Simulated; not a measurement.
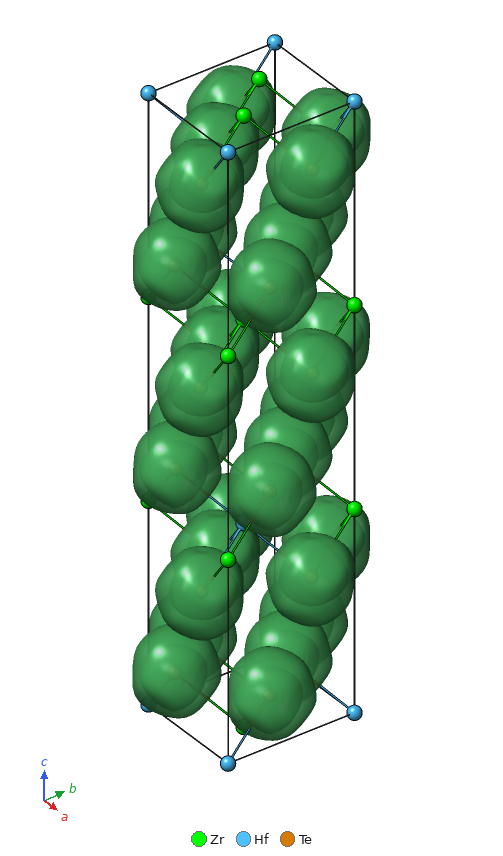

*HfZr₂Te₆. Isosurface of the ELF at 0.6 (green), seen slightly off an axis. Only the valence region is drawn (cores and ρ < 0.01 e/Å³ removed). Sticks mark near contacts.*

Space group R-3; a structure generated by program, which may or may not match a known phase.

These are results of DFT PBE, scalar-relativistic, plane waves, PAW, not measurements.

Core electrons are frozen (PAW), and the valence fields are smoothed inside the atomic spheres.

### Identify the bonds, lone pairs and shells in this picture.

At this value the surface marks out 18 regions wrapped around Te (the valence shell of each), counted in one cell of 27 atoms. Regions shared between cells count once.

Values along some short contacts:
Hf–Te (2.90 Å): the ELF peaks at about 0.70 in the valence shell of Te, 1.3 Å from its nucleus, and is about 0.55 at the midpoint. Zr–Te (2.92 Å): the ELF peaks at about 0.70 in the valence shell of Te, 1.3 Å from its nucleus, and is about 0.55 at the midpoint.

### Does the calculation make it a metal, or give it a gap?

It is metallic or semimetallic at this level of theory: no gap opens.

The PBE cell relaxation behind this (9 atoms in its input) took 42 s (wall time) on 4 threads of Arm Neoverse V1, with a peak memory of 1.4 GiB. Command: `dft run input.yaml --threads 4 --pin off --max-ram 8192MiB --backend cpu --events-out ev --progress --plain --runs-dir out`. The host was shared, and the program was a development build.
